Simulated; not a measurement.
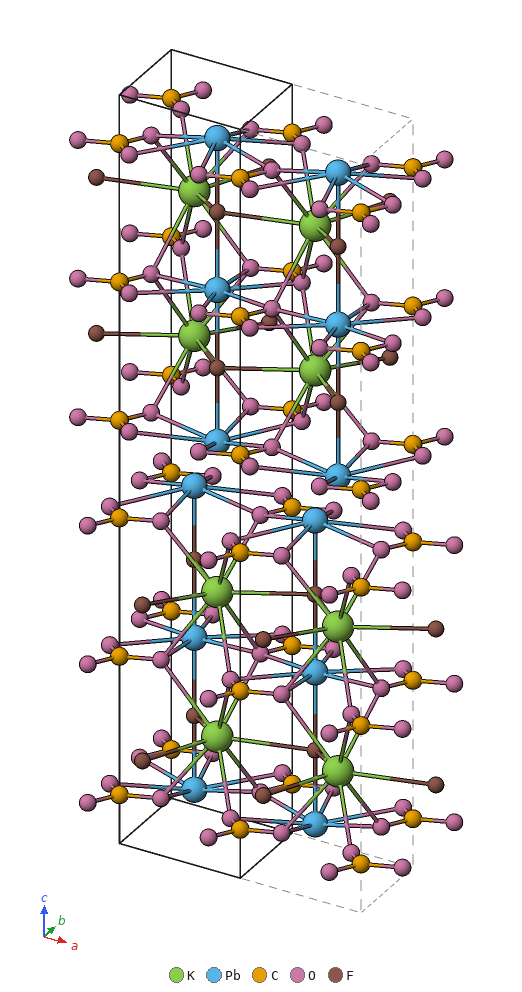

Ball-and-stick drawing of the structure, looking slightly off an axis. A block of 2×1×1 cells is shown, with one conventional unit cell in solid outline. Some neighbours outside the box are added.

Counted as bonded: C–O up to 1.65 Å, F–K up to 3.38 Å, F–Pb up to 2.64 Å, K–O up to 3.41 Å, O–Pb up to 2.76 Å (cut-off distances).

The composition is K$_{2}$Pb$_{3}$C$_{3}$O$_{9}$F$_{2}$.

**What lies around K?**

Each K has six O and three F.

**Does the bonding give isolated units, chains, sheets or a framework?**

The contacts within bonding distance build K2Pb3C3O9F2 layers parallel to (001).

Source of the structure: a measured structure from the Crystallography Open Database. Earlier steps of the study may have refined or changed the cell and positions. A calculation with the program used it as input.

Run time: the run behind this (38 atoms in its input) took 4.3 min (wall time) on 4 threads of Arm Neoverse V2. The host was shared with other jobs. The program was a development build.
